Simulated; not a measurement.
**Al3GaN4: density, localisation and related maps**

Input

```
crystal:
  lattice:
    - [2.9146333072, 0.0, 0.0]
    - [0.0, 2.9146333072, 0.0]
    - [0.0, 0.0, 8.2588078282]
  atoms:
    - { symbol: Al, position: [0.0, 0.0, 0.0] }
    - { symbol: Al, position: [0.5, 0.5, 0.2457759432] }
    - { symbol: Al, position: [0.5, 0.5, 0.7542240568] }
    - { symbol: Ga, position: [0.0, 0.0, 0.5] }
    - { symbol: "N", position: [0.0, 0.0, 0.7561575022] }
    - { symbol: "N", position: [0.5, 0.5, 0.0] }
    - { symbol: "N", position: [0.0, 0.0, 0.2438424978] }
    - { symbol: "N", position: [0.5, 0.5, 0.5] }
basis:
  ecutwfc: 420
kpoints:
  mp_grid: { grid: [10, 10, 4] }
hamiltonian:
  xc: pbe
scf:
  occupations: { method: gaussian, width: 0.02 }
output:
  forces: true
  stress: true
  eigenvalues: true
  write_density: true
  write_potential: true
  elf: true
  volumetric_format: npy
relax:
  adjacent_minimum: "off"
  f_tol: 0.01
  max_steps: 80
  cell: { stress_tol: 0.05 }
```

Command:

```sh
dft run input.yaml --threads 1 --pin off --max-ram 2560MiB --backend cpu --events-out ev --progress --plain --runs-dir out
```

Below, planes, directions and counts refer to the conventional cell (a = 2.91 Å, b = 2.91 Å, c = 8.26 Å, α = 90.00°, β = 90.00°, γ = 90.00°).

The fields are those of the run's last geometry, not of the input's.

Space group P4/mmm; a structure generated by program, which may or may not match a known phase.

Level of theory: DFT PBE, scalar-relativistic, plane waves, PAW.

The density is the valence pseudo-density of a PAW calculation; it isn't the true density close to the nuclei.

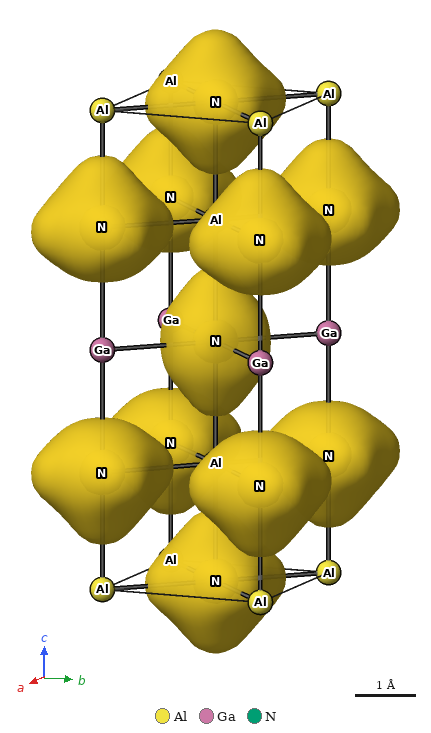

Figure 1. Isosurface of the electron localisation function at 0.6 (yellow), seen slightly off an axis. Core shells and regions of very low density are left out. Sticks mark near contacts.

**What do the ELF domains correspond to?**

At this value the surface marks out three regions on N in which the atom's valence shell and bonds are merged and one region wrapped around N (its valence shell), counted in one cell of 8 atoms. Regions shared between cells count once. Profiles from the grid: Al–N (2.01 Å): the ELF peaks at about 0.85 in the valence shell of N, 0.8 Å from its nucleus, and is about 0.80 at the midpoint. Ga–N (2.06 Å): the ELF peaks at about 0.80 in the valence shell of N, 0.7 Å from its nucleus, and is about 0.35 at the midpoint.

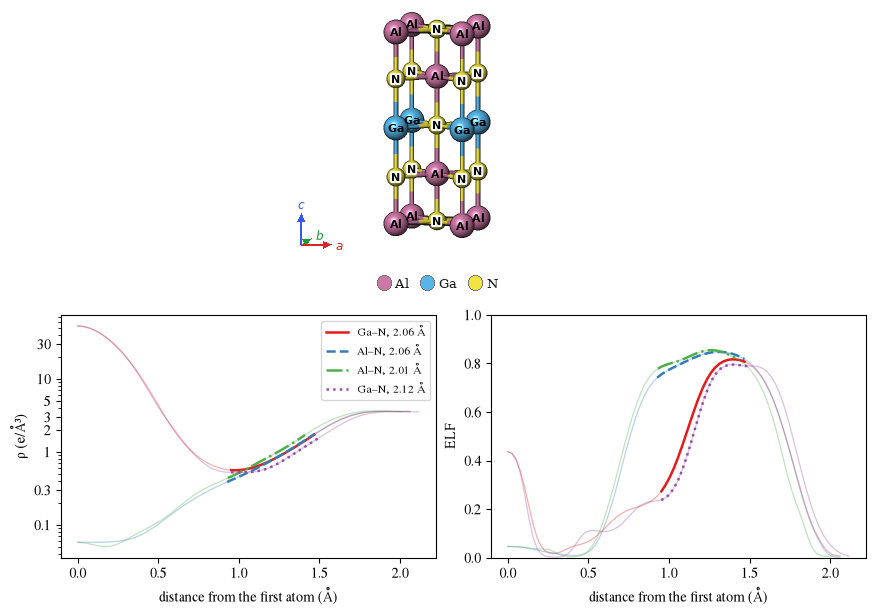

Figure 2. Valence pseudo-density and ELF along straight lines between neighbouring atoms. Thin, pale parts lie inside the atomic spheres. The structure is drawn too.

**Compare the contacts.**

Ga–N (2.06 Å): the density is about 0.57 e/Å³ at the midpoint; the ELF peaks at about 0.80 in the valence shell of N, 0.7 Å from its nucleus, and is about 0.35 at the midpoint.
Al–N (2.06 Å): ρ is about 0.49 e/Å³ halfway; the ELF peaks at about 0.85 in the valence shell of N, 0.7 Å from its nucleus, and is about 0.80 at the midpoint.
Al–N (2.01 Å): the density is about 0.53 e/Å³ at the midpoint; the ELF peaks at about 0.85 in the valence shell of N, 0.8 Å from its nucleus, and is about 0.80 at the midpoint.
Ga–N (2.12 Å): ρ is about 0.53 e/Å³ halfway; the ELF peaks at about 0.80 in the valence shell of N, 0.7 Å from its nucleus, and is about 0.30 at the midpoint.

**Metal or insulator at this level of theory?**

It is gapped, with a Kohn–Sham gap of 2.3 eV on the k-point mesh (the band edges may lie off the mesh, which would make the gap smaller).

Timing: the PBE cell relaxation behind this (8 atoms in its input) took 62 s on one thread of Intel Xeon at 2.5 GHz (Skylake/Cascade Lake), with a peak memory of 0.44 GiB. The host was shared with other jobs. The program was a development build.
